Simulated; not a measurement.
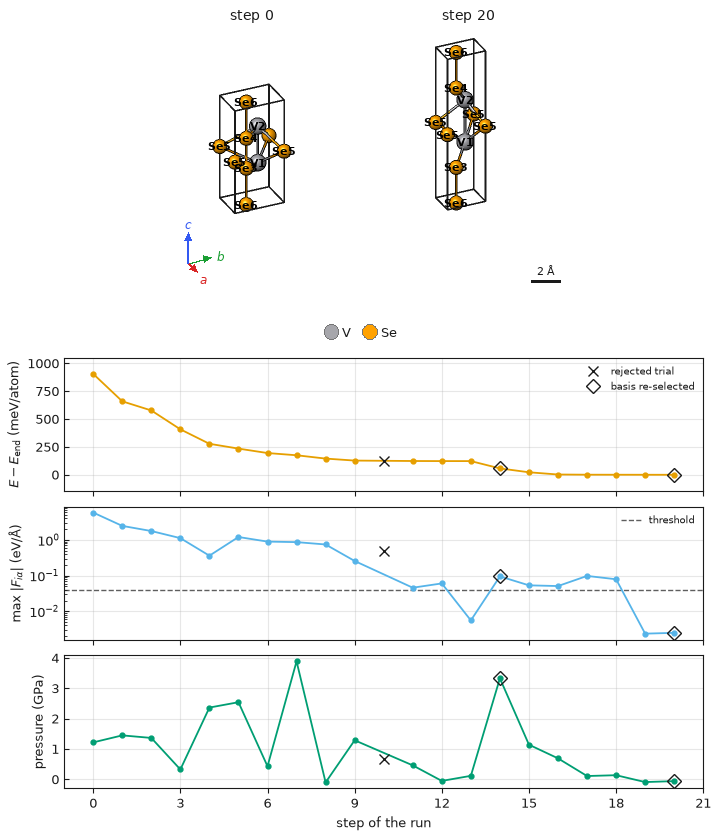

First and last geometry of a relaxation of a crystal of VSe2 (a generated structure, set up in P-6m2) (coarse preliminary run), with the history of the run. The picture is a ball-and-stick view of the cell of the calculation, seen slightly off an axis.

These are results of DFT PBE, scalar-relativistic, plane waves, PAW, not measurements.

Input file:
```yaml
crystal:
  lattice:
    - [4.76917593, 0.0, 0.0]
    - [-2.38458796, 4.13022751, 0.0]
    - [0.0, 0.0, 7.47551068]
  atoms:
    - { symbol: V, position: [0.33333333, 0.66666667, 0.32115172], spin: 2.0 }
    - { symbol: V, position: [0.33333333, 0.66666667, 0.67884828], spin: 2.0 }
    - { symbol: Se, position: [0.66666667, 0.33333333, 0.35405849] }
    - { symbol: Se, position: [0.66666667, 0.33333333, 0.64594151] }
    - { symbol: Se, position: [0.0, 0.0, 0.5] }
    - { symbol: Se, position: [0.66666667, 0.33333333, 0.0] }
basis:
  ecutwfc: 420
kpoints:
  mp_grid: { grid: [6, 6, 4] }
hamiltonian:
  xc: pbe
scf:
  occupations: { method: gaussian, width: 0.1 }
  lower_state_search: "off"
output:
  forces: true
  stress: true
  eigenvalues: true
  populations: true
magnetization:
  spin_polarized: true
relax:
  adjacent_minimum: "off"
  f_tol: 0.04
  max_steps: 70
  cell: { stress_tol: 0.4 }
```

Command:
```bash
dft run input.yaml --threads 1 --pin off --max-ram 2560MiB --backend cpu --events-out ev --progress --plain --runs-dir out
```

**What do the curves and the structures tell?**

It converged. The largest moves relative to the cell, 1.30 Å, are those of Se3 and Se4. Se3 goes along −c. By element the largest moves are Se 1.30 Å, V 0.43 Å. The volume changes by −12.6 %, with a = b 4.769 → 3.679 Å (−22.9 %), c 7.476 → 10.981 Å (+46.9 %). Among the contacts that change: Se3–Se4 2.182 → 5.796 Å, Se3–Se5 2.962 → 3.593 Å, V1–Se5 3.061 → 2.622 Å, V1–V2 2.674 → 3.076 Å. Near contacts open: Se3–Se4 (2.18 → 5.80 Å). Bond angles that change, for instance: V1–Se3–Se6 84.9° → 122.6°, V1–Se3–V1 119.2° → 93.7°, V1–Se5–V1 102.3° → 89.1°. The space group stays P-6m2 (No. 187). After 17 accepted moves (20 points after the start) the energy has fallen by 906 meV per atom. The largest force component goes from 5.9 to 0.0025 eV/Å. The pressure goes from 1.22 to −0.06 GPa. The line search rejected the trial step at point 10 of the run, counted from 0. The SCF was repeated twice at an unchanged geometry on a basis and grid sized afresh for the cell, which shifted the energy by 65.6 meV per atom at most. The program noted that the starting moments weren't kept. The run may lie on a higher electronic state than the lowest, so the end point isn't shown to be the ground-state structure.

Timing: the PBE cell relaxation behind this (6 atoms in its input) took 10 min of wall time on one thread of Intel Xeon 6975P-C (Granite Rapids), with a peak memory of 0.61 GiB. The host was shared, and the program was a development build.
